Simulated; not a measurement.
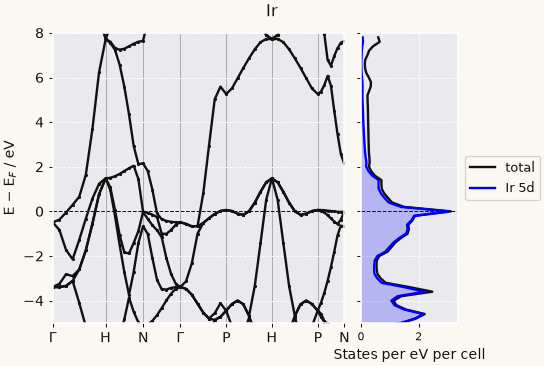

Band structure and density of states. Energies are counted from the Fermi level. The path runs straight from each named point to the next. The partial curves are projected on atomic shells.

Structure: Ir, space group Im-3m, 1 atom in the cell; a = 2.69 Å, b = 2.69 Å, c = 2.69 Å, α = 109.47°, β = 109.47°, γ = 109.47°.

DFT, PBE, all-electron LAPW, scalar-relativistic, no spin polarisation, 19×19×19 k mesh, Fermi-Dirac smearing of 0.08 eV.

> Is there a gap at the Fermi level?

A metal: 4 bands cross the Fermi level along this path.

> What carries the states at the Fermi level?

By projected weight, the states within 0.3 eV of the Fermi level are Ir 5d almost alone.

Spin-orbit coupling is left out, which matters for Ir. The run has no spin polarisation, and a density of states this high at the Fermi level may favour a magnetic state.

The run behind this took 8.4 s on one thread (processor not recorded). The program was a development build.
